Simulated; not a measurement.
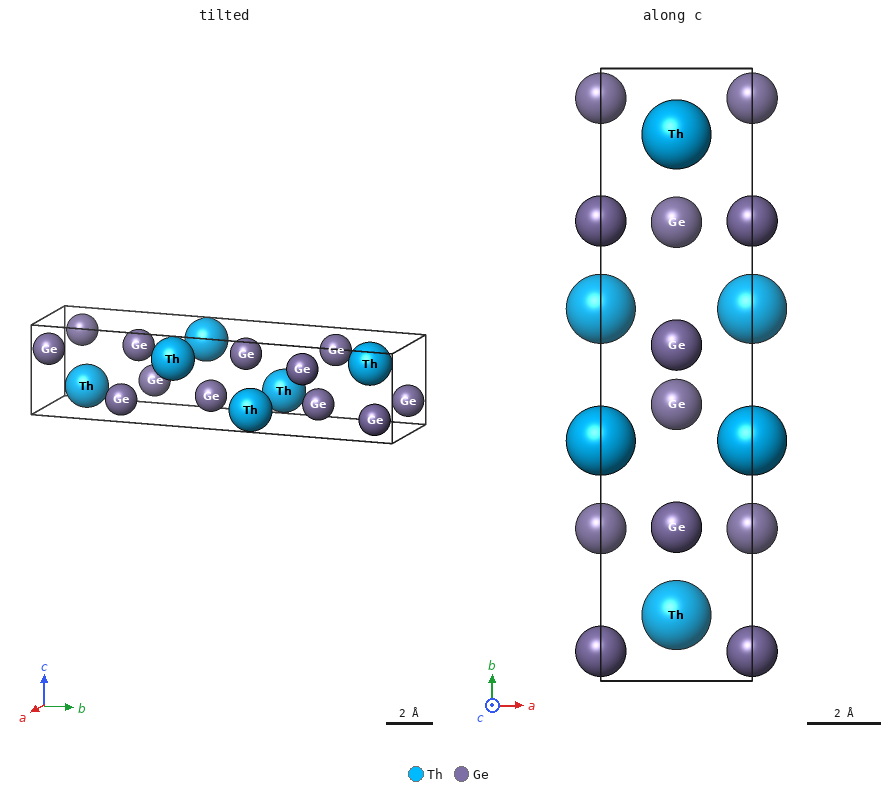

The image is a spheres-only drawing of a crystal, viewed slightly off an axis and along the c axis. One conventional unit cell is framed, with atoms on its boundary repeated.

ThGe2, space group Cmcm (No. 63), a = 4.177 Å, b = 16.905 Å, c = 4.029 Å, α = 90.00°, β = 90.00°, γ = 90.00°. The model was built from a structure type filled with these elements by a generator (whether the compound takes this form wasn't checked). Earlier steps of the study may have refined or changed the cell and positions. The program was used for an electronic-structure calculation on it.

This one geometry was computed with an electronic-structure code (DFT, plane waves, PAW) at five levels of theory: LDA, PBE, PBE with spin-orbit coupling, r2SCAN and PBEsol.

Question: Which level gives the highest pressure at this volume, and what does that say about its equilibrium volume?

Answer: Highest: PBE (0.0 GPa) and PBE with spin-orbit coupling (-0.2 GPa), which points to the largest equilibrium volume. Lowest, with the smallest volume: LDA (-5.4 GPa). Levels within 0.5 GPa of each other can't be told apart.

Question: How does the band gap change with the level of theory?

Answer: All levels give a metal.

Question: Collect the results in a table.

Answer:
| level | cutoff (eV) | k-mesh of the run's cell | gap (eV) | pressure (GPa) |
| --- | --- | --- | --- | --- |
| LDA | 420 | 8×8×8 | metal | -5.4 |
| PBE | 420 | 8×8×8 | metal | 0.0 |
| PBE with spin-orbit coupling | 420 | 8×8×8 | metal | -0.2 |
| r2SCAN | 500 | 8×8×8 | metal | -0.6 |
| PBEsol | 420 | 8×8×8 | metal | -3.5 |

Gaps are taken on the k-mesh or band path of each run.

Wall times with 6 atoms in the input: LDA single point, 18 s; PBEsol single point, 19 s; r2SCAN single point, 41 s; PBE single point, 85 s; PBE single point with spin-orbit coupling, 2.4 min. They ran on 4 threads of Intel Xeon Platinum 8175M (Skylake/Cascade Lake). Launch command: `dft run input.yaml --threads 4 --pin off --max-ram 6144MiB --backend cpu --events-out ev --progress --plain --runs-dir out`. This isn't a like-for-like benchmark. The hosts were shared, and the program was a development build.
